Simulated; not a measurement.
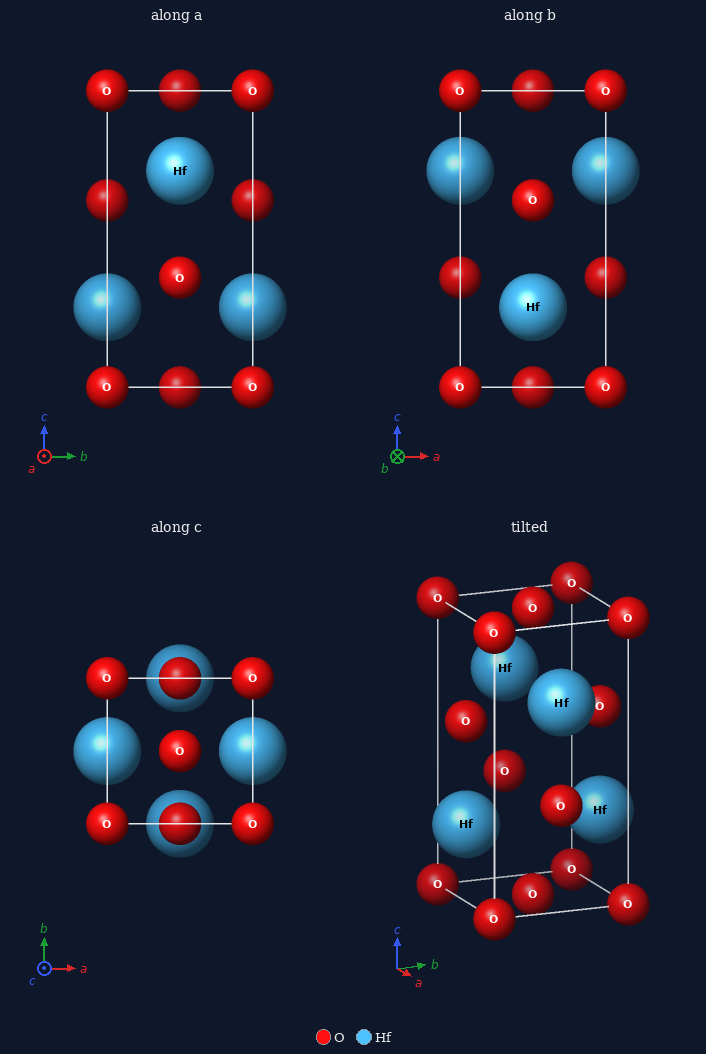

Figure: spheres-only view along the a axis, along the b axis, along the c axis and slightly off an axis. The frame is the conventional unit cell; atoms at its boundary are shown with their periodic copies.

Lattice parameters: a = 3.1868 Å, b = 3.1868 Å, c = 6.5019 Å, α = 90.000°, β = 90.000°, γ = 90.000°.

**Record the structure as a CIF in P1 with every atom of the cell, with free fractional coordinates to two decimals.**

```cif
data_structure
_symmetry_space_group_name_H-M 'P 1'
_symmetry_Int_Tables_number 1
_cell_length_a 3.1868
_cell_length_b 3.1868
_cell_length_c 6.5019
_cell_angle_alpha 90.000
_cell_angle_beta 90.000
_cell_angle_gamma 90.000
_cell_volume 66.03
loop_
_atom_site_label
_atom_site_type_symbol
_atom_site_fract_x
_atom_site_fract_y
_atom_site_fract_z
_atom_site_occupancy
O1 O 0.00 0.00 0.00 1
O2 O 0.50 0.50 0.00 1
O3 O 0.50 0.00 0.63 1
O4 O 0.00 0.50 0.37 1
Hf1 Hf 0.50 0.00 0.27 1
Hf2 Hf 0.00 0.50 0.73 1
```

The model is a generated cell, made by putting these elements into a known structure type (the compound may or may not exist in this form); its atoms and cell weren't optimised. A calculation with the program used it as input.

At this level of theory the cell isn't at rest (stretched, at -19 GPa and force components up to 5.3 eV/Å), so its distances can differ from those at equilibrium, the more so the softer the solid.

Cost: the run behind this (6 atoms in its input) took 40 s of wall time on one thread (processor not recorded). The program was a development build.
